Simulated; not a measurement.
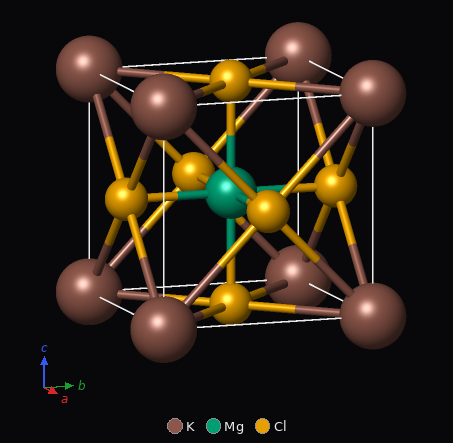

Drawn in the ball-and-stick manner and seen slightly off an axis. Atoms at the boundary of the unit cell (the box) are drawn once for each face, edge or corner they touch.

KMgCl₃, a = 4.966 Å, b = 4.966 Å, c = 5.065 Å, α = 90.00°, β = 90.00°, γ = 90.00°. Strictly the space group is P4/mmm (No. 123, within 0.01 Å). It is a distorted form of a primitive cubic structure, space group Pm-3m (No. 221) within 0.25 Å: cubic perovskite. The structure was taken from a structure type filled with these elements by a generator (whether the compound takes this form wasn't checked). The cell was then strained or its atoms displaced on purpose. It was run through an electronic-structure code as a DFT input.

This one geometry was computed with an electronic-structure code (DFT, plane waves, PAW) at three levels of theory: HSE06, r2SCAN and PBE. It was relaxed with r2SCAN and then strained.

Q: How does the band gap change with the level of theory?

A: PBE: a gap of 4.28 eV, indirect; r2SCAN: a gap of 5.16 eV, indirect; HSE06: a gap of 5.70 eV, indirect.

Q: Collect the results in a table.

A:
| level | cutoff (eV) | k-mesh of the run's cell | gap (eV) | pressure (GPa) |
| --- | --- | --- | --- | --- |
| HSE06 | 420 | 4×4×4 | 5.70 | -0.2 |
| r2SCAN | 500 | 6×6×6 | 5.16 | -0.6 |
| PBE | 420 | 6×6×6 | 4.28 | 0.5 |

Gaps are taken on the k-mesh, the band path or extra points of each run.

Wall time of the runs with 5 atoms in the input: PBE single point, 3.5 s; r2SCAN single point, 8.8 s; HSE06 single point, 57 s. They ran on 2 threads of Arm Neoverse V2. Launch command: `dft run input.yaml --threads 2 --pin off --max-ram 2211MiB --backend cpu --events-out ev --progress --plain --runs-dir out`. The times give a sense of scale, and aren't a controlled comparison. The hosts were shared with other jobs. The program was a development build.
